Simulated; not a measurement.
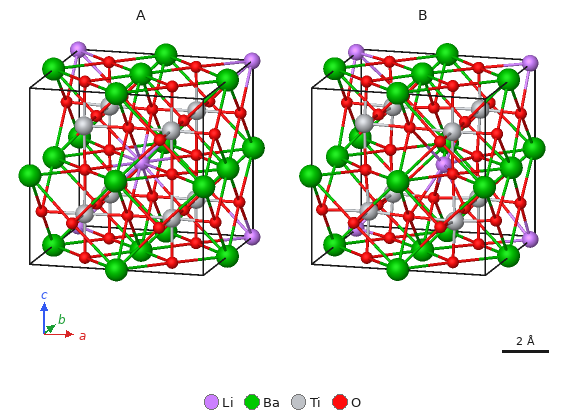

Two geometries of a defect cell of composition Li2Ba6Ti8O24, drawn at one scale. One is the start of a relaxation, the other its converged end. A ball-and-stick model of the cell of the calculation (origin shifted), seen slightly off an axis.

The calculation used DFT, PBEsol, PAW, plane waves. Set-up: plane-wave cutoff 420 eV; k-point mesh 1 × 1 × 1; mesh shifted by (0.25, 0.25, 0.25); collinear spin; atoms relaxed in a fixed cell; force threshold 0.03 eV/Å; at most 80 steps.

Which one is relaxed?

Structure B is the relaxed one. After 26 geometry steps the energy has fallen by 0.722 eV per cell of the calculation. Largest force component: 0.57 eV/Å at the start, 0.021 eV/Å at the end. The atom that moves furthest is a Li atom (0.94 Å along +a). Largest moves by element: Li 0.94 Å, Ti 0.16 Å, O 0.11 Å, Ba 0.08 Å. The lattice vectors keep their values. Among the contacts that change: Ba–Li 3.954 → 3.071 Å, Li–O 2.815 → 3.653 Å, Ba–Li 3.919 → 3.090 Å, Li–O 2.817 → 3.627 Å. Bond angles that change, for instance: O–Ti–O 87.7° → 97.1°, O–Ti–O 177.9° → 168.9°, Ba–O–Ti 88.9° → 97.7°. Cost: 4.3 min on 7 threads of Arm Neoverse-V2, peak memory 1.6 GiB.

Limits of the set-up: the periodic images lie only 7.9 Å apart, so the values are limited by the cell's size.
